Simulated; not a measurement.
System: Ir (space group P6/mmm).

How it was computed, with an electronic-structure code: plane-wave DFT, scalar-relativistic PAW made under PBE with cores redone for the functional, no dispersion; the given relaxed cell is scaled uniformly, energy at zero smearing counts from the unscaled cell, pressure at the given Fermi-Dirac smearing is positive in compression. All runs: no spin polarisation.

```json
{"setting": "wave cutoff", "value": "420 eV"}
{"setting": "smearing width", "value": "0.1 eV"}
```

Settings that differ: PBEsol: k mesh 11×11×15; LDA: k mesh 10×10×13; RPBE: k mesh 11×11×15; V(given) differs: PBEsol 14.50 Å³/atom, LDA 14.27 Å³/atom, RPBE 15.16 Å³/atom.

What does the calculation give for the pressure against V/V(given), with one curve for each functional? The cases: PBEsol; LDA; RPBE.

The fitted equilibrium volumes, smallest first, are LDA 14.26, PBEsol 14.48, RPBE 15.14 Å³/atom. The fitted bulk moduli, smallest first, are RPBE 307, PBEsol 360, LDA 377 GPa. For PBEsol, the pressure falls from 62.88 GPa at V/V(given) 0.88 to −30.41 GPa at 1.12, and changes sign near 1.00. For LDA, the pressure falls from 65.81 GPa at V/V(given) 0.88 to −31.97 GPa at 1.12, and changes sign near 1.00. For RPBE, the pressure falls from 54.04 GPa at V/V(given) 0.88 to −25.73 GPa at 1.12, and changes sign near 1.00.

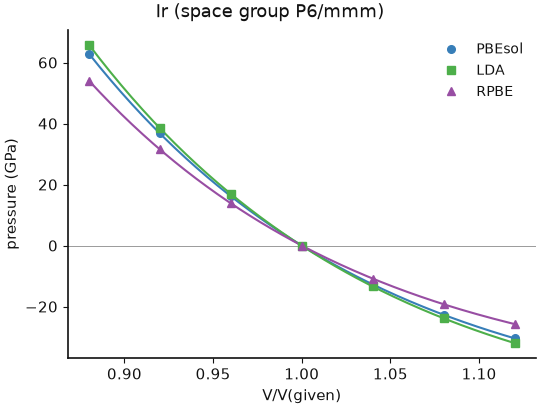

Run times: 21 timed runs behind this (inputs of 3 atoms) took 2.4 to 7.7 s of wall time each (median 5.2 s), on 2 threads (processor not recorded). Among them: PBEsol equation of state (7 runs), 5 to 7.7 s each; RPBE equation of state (7 runs), 5.1 to 6.7 s each. This isn't a like-for-like benchmark. The program was a development build.
